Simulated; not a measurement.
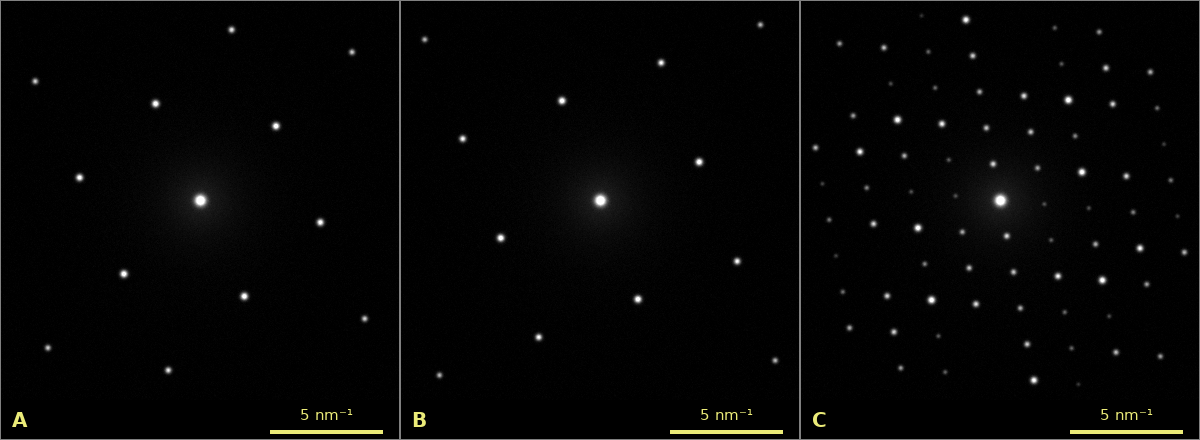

Kinematic electron diffraction patterns (120 kV, B = 0.5 Å², same scale, each along a low-index zone) of three structures of composition Cu, each relaxed at zero pressure with the program, DFT PBE, scalar-relativistic, plane waves, PAW. The runs are not spin-polarised.

The structures (standard cells):
1. R-3m (No. 166), a = 5.984 Å, c = 18.175 Å (hexagonal axes), 36 atoms; generated start, possibly hypothetical
2. I4/mmm (No. 139), a = 2.958 Å, c = 2.747 Å, 2 atoms; generated start, possibly hypothetical
3. Fm-3m (No. 225), a = 3.630 Å, 4 atoms; generated start, possibly hypothetical

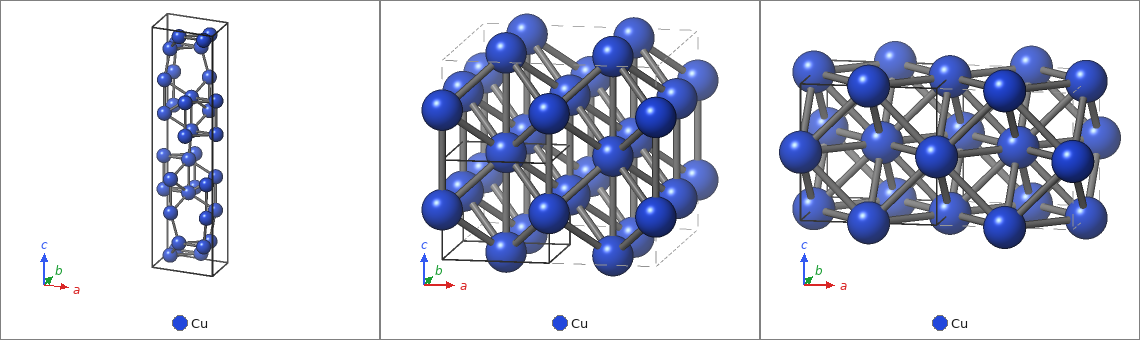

Drawings of the structures 1 to 3, from left to right (each may span several cells).

Which pattern belongs to which structure, and along which zone?

Answer. A is structure 3 along [110] or an equivalent direction: centred rectangular net of -1 1 -1 at d = 2.10 Å and -1 1 1 at d = 2.10 Å, 70.5° apart. B is structure 2 along [001]: square net of 1 -1 0 at d = 2.09 Å and 1 1 0 at d = 2.09 Å, 90.0° apart. C is structure 1 along [100] or an equivalent direction: oblique net of 0 0 3 at d = 6.06 Å and 0 -1 1 (weak) at d = 4.98 Å, 74.1° apart (some points of this net are extinct or too weak to see).

Which structure lies lowest at this level of theory, and by how much?

Answer. Structure 3 (Fm-3m, 11.96 Å³ an atom) is the lowest of these; structure 2 (I4/mmm, 12.01 Å³ an atom) lies about 38 meV an atom higher; structure 1 (R-3m, 15.66 Å³ an atom) lies about 570 meV an atom higher. These are static energies at 0 K; other structures, not shown, may lie lower still.

Timing: 3 timed runs behind this (PBE cell relaxation) took 6.1 to 75 s of wall time each, on 1 to 4 threads (processor not recorded). The program was a development build.
